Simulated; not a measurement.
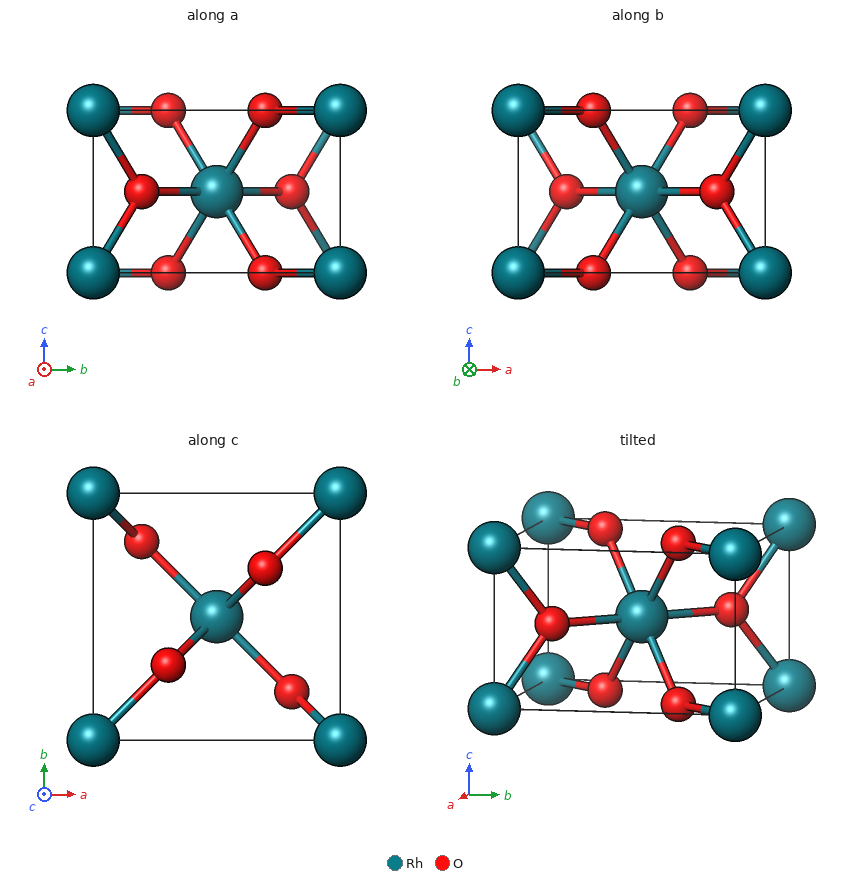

Ball-and-stick representation of a periodic structure, projected along the a axis, along the b axis, along the c axis and slightly off an axis. Lines trace the edges of the conventional unit cell.

Lattice parameters: a = 4.622 Å, b = 4.622 Å, c = 3.038 Å, α = 90.00°, β = 90.00°, γ = 90.00°. Put a along x and b in the xy plane.

Turn the picture into a POSCAR file, with free fractional coordinates to two decimals.

```
Rh O
1.0
     4.622    0.000    0.000
     0.000    4.622    0.000
     0.000    0.000    3.038
Rh O
2 4
Direct
  0.00 0.00 0.00
  0.50 0.50 0.50
  0.30 0.30 0.00
  0.70 0.70 0.00
  0.80 0.20 0.50
  0.20 0.80 0.50
```

Provenance: a generated cell, made by putting these elements into a known structure type (the compound may or may not exist in this form); not relaxed. It was the input of a calculation with the program.

At this level of theory the cell isn't at rest (stretched, at -8 GPa), so its distances can differ from those at equilibrium, the more so the softer the solid.

Run time: the run behind this (6 atoms in its input) took 2.4 min (wall time) on 2 threads (processor not recorded). The program was a development build.
